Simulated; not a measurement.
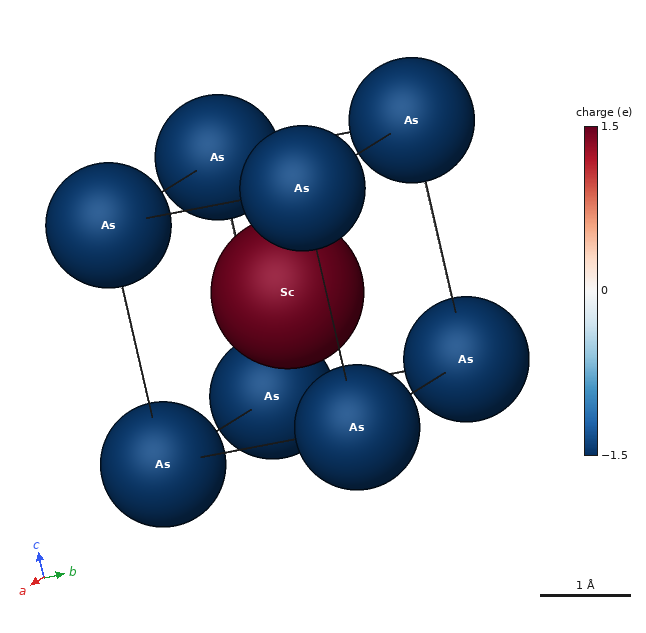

View slightly off an axis, drawn as a spheres-only model. The frame is the simulation cell; atoms at its boundary are shown with their periodic copies. The atoms of this ScAs cell are coloured by their Bader charge.

Results below were computed with DFT, PAW plane waves, PBEsol, spin-orbit; the settings were plane waves up to 420 eV, 11×11×11 k-mesh, Fermi-Dirac smearing of 0.1 eV, no moments seeded, so the run stays non-magnetic, spinor wavefunctions. The pressure of the cell is 22 GPa.

Which atoms are positive and which negative?

Answer. Most positive: Sc; most negative: As. Charges: about Sc +1.4 e; As -1.4 e.

About the cell: it is a generated cell, made by putting these elements into a known structure type (the compound may or may not exist in this form), and it is unrelaxed. It went into a calculation with the program.

At this level of theory the cell isn't at rest (compressed, at 22 GPa), so its distances can differ from those at equilibrium, the more so the softer the solid.

Timing: the run behind this (2 atoms in its input) took 18 s (wall time) on 2 threads (processor not recorded). The program was a development build.
